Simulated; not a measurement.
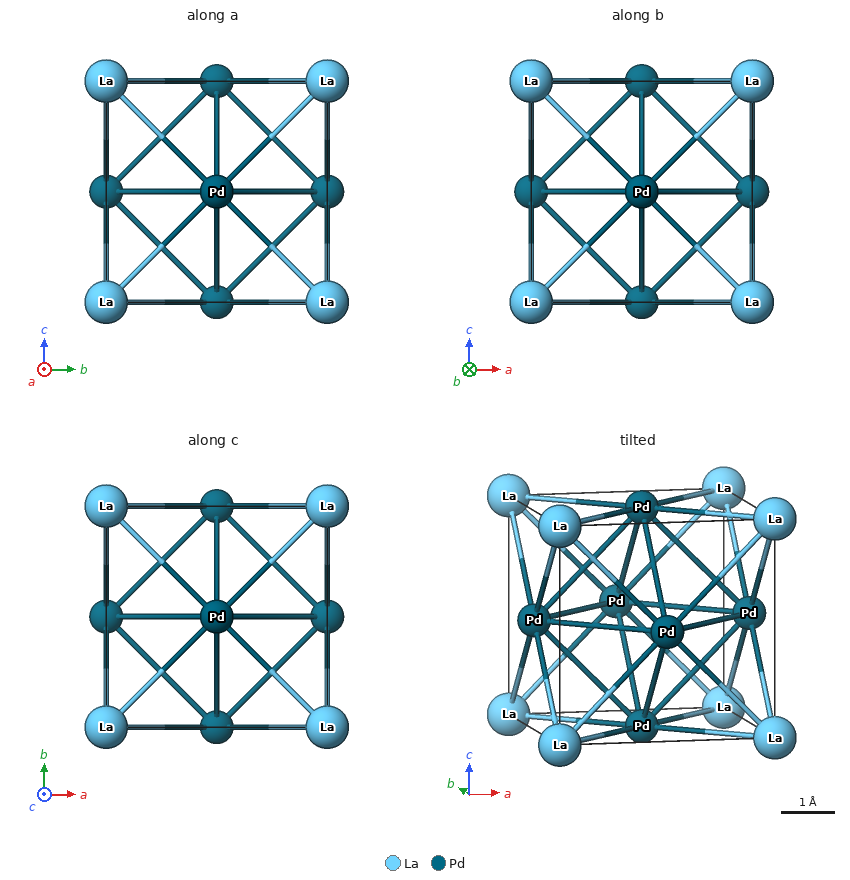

The crystal in a ball-and-stick representation, seen along the a axis, along the b axis, along the c axis and slightly off an axis. Thin lines show the conventional unit cell, with boundary atoms drawn in all their periodic places.

Lattice parameters: a = 4.228 Å, b = 4.228 Å, c = 4.228 Å, α = 90.00°, β = 90.00°, γ = 90.00°. Put a along x and b in the xy plane.

**Write the structure as a POSCAR file.**

```
La Pd
1.0
     4.228    0.000    0.000
     0.000    4.228    0.000
     0.000    0.000    4.228
La Pd
1 3
Direct
  0.0000 0.0000 0.0000
  0.0000 0.5000 0.5000
  0.5000 0.5000 0.0000
  0.5000 0.0000 0.5000
```

Provenance: a structure type known for this compound. Earlier steps of the study may have refined or changed the cell and positions. It went into a calculation with the program.

Cost: the PBE single point behind this (4 atoms in its input) needed 1.1 s of wall time on 8 threads of AMD EPYC 9R45 (Zen 5), with a peak memory of 0.56 GiB. The host was shared, and the program was a development build.
